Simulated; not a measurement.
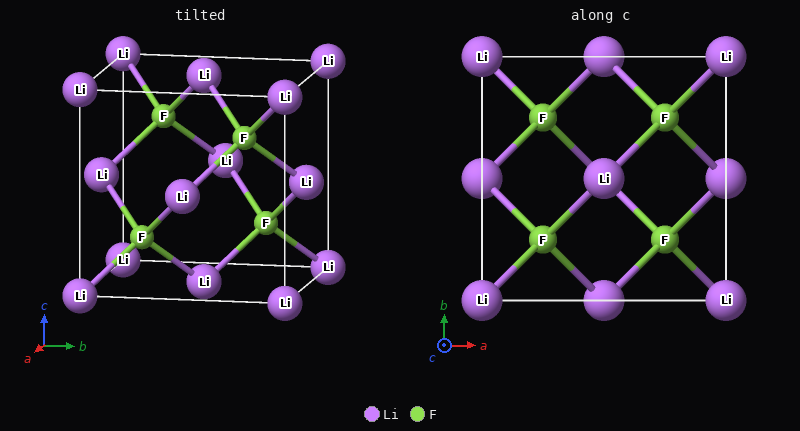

A ball-and-stick rendering, viewed slightly off an axis and along the c axis. The outline marks the conventional unit cell.

LiF, zinc blende (sphalerite type), space group F-43m (No. 216), a = 4.342 Å, b = 4.342 Å, c = 4.342 Å, α = 90.00°, β = 90.00°, γ = 90.00°. Its origin is a structure type filled with these elements by a generator (whether the compound takes this form wasn't checked). The cell was then strained or its atoms displaced on purpose. It was the input of a calculation with the program.

This one geometry was computed with an electronic-structure code (DFT, plane waves, PAW) at three levels of theory: HSE06, PBE and r2SCAN. It was relaxed with r2SCAN and then strained.

### Which level gives the highest pressure at this volume, and what does that say about its equilibrium volume?

Highest: PBE (0.8 GPa), which points to the largest equilibrium volume. Lowest, with the smallest volume: r2SCAN (-1.9 GPa). Levels within 0.5 GPa of each other can't be told apart.

### How does the band gap change with the level of theory?

PBE: a gap of 7.73 eV, direct; r2SCAN: a gap of 8.46 eV, direct; HSE06: a gap of 9.90 eV, direct.

### Collect the results in a table.

| level | cutoff (eV) | k-mesh of the run's cell | gap (eV) | pressure (GPa) |
| --- | --- | --- | --- | --- |
| HSE06 | 420 | 8×8×8 | 9.90 | -1.2 |
| PBE | 420 | 10×10×10 | 7.73 | 0.8 |
| r2SCAN | 500 | 10×10×10 | 8.46 | -1.9 |

Gaps are taken on the k-mesh, the band path or extra points of each run.

Wall time of the runs with 2 atoms in the input: PBE single point, 0.49 s; r2SCAN single point, 0.92 s; HSE06 single point, 12 s. They ran on 4 threads (processor not recorded). Launch command: `dft run input.yaml --threads 4 --pin off --max-ram 3686MiB --backend cpu --events-out ev --progress --plain --runs-dir out`. The times give a sense of scale, and aren't a controlled comparison. The program was a development build.
